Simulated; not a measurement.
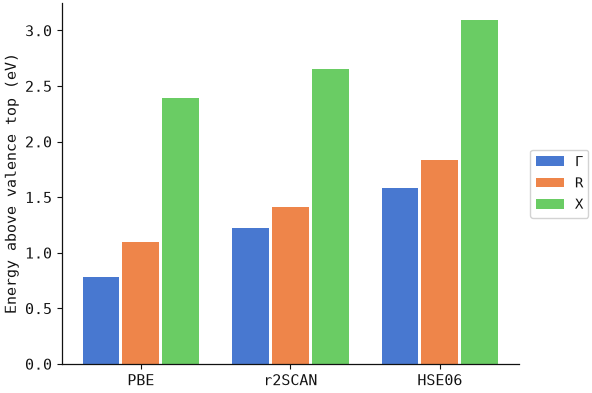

Lowest conduction level at each named k point, counted from the valence-band top at Γ, by several methods on one cell of In$_{3}$GaP$_{4}$ (ordered alloy on zincblende lattice), space group P-43m (No. 215), 8 atoms in the cell, relaxed with r2SCAN; cubic a = 5.792 Å. All runs are without spin-orbit coupling and carry no moments.

```
method  program  Γ (eV)  R (eV)  X (eV)
   PBE  unnamed    0.78    1.10    2.39
r2SCAN  unnamed    1.22    1.41    2.65
 HSE06  unnamed    1.58    1.83    3.09
```

### Estimate the PBE0 values. It was run as: PBE0, built-in PAW set, 4×4×4 k mesh, 420 eV cutoff, fixed occupations.

PBE0 keeps the long-range exact exchange that HSE06 screens off, so it lies above HSE06, here by 0.59 eV at Γ. PBE0 gives 2.17 eV at Γ, 2.45 eV at R and 3.73 eV at X, which is +1.39 eV from PBE at Γ.

### Does PBE0 shift these levels rigidly from PBE?

The shifts are +1.39 eV at Γ, +1.35 eV at R and +1.34 eV at X, and at points that aren't plotted +1.48 eV (M): over the named points that both runs hold, a spread of 0.14 eV on a mean of 1.39 eV, so one shift describes them well.

### How do the methods rank at Γ?

From low to high: PBE 0.78, r2SCAN 1.22, HSE06 1.58, PBE0 2.17 eV.

Settings. PBE: built-in PAW set, 4×4×4 k mesh, 420 eV cutoff, Fermi-Dirac smearing of 0.02 eV. r2SCAN: built-in PAW set, 4×4×4 k mesh, 500 eV cutoff, fixed occupations. HSE06: built-in PAW set, 4×4×4 k mesh, 420 eV cutoff, fixed occupations.

Spin-orbit coupling is left out, which matters for In. The cell was built by a generator and needn't be a form met in nature. r2SCAN, HSE06 and PBE0: the PAW data sets were made with another functional. LDA, GGA and most meta-GGA functionals understate gaps.

Wall time of the runs with 8 atoms in the input: r2SCAN single point, 2.1 s; PBE band structure, 3 s; HSE06 single point, 62 s; PBE0 single point, 63 s. They ran on 4 threads of AMD EPYC 9B45 (Zen 5). Launch command: `dft run input.yaml --threads 4 --pin off --max-ram 6451MiB --backend cpu --events-out ev --progress --plain --runs-dir out`. Each time covers all that its run computed. The hosts were shared, so the times are rough. The program was a development build.
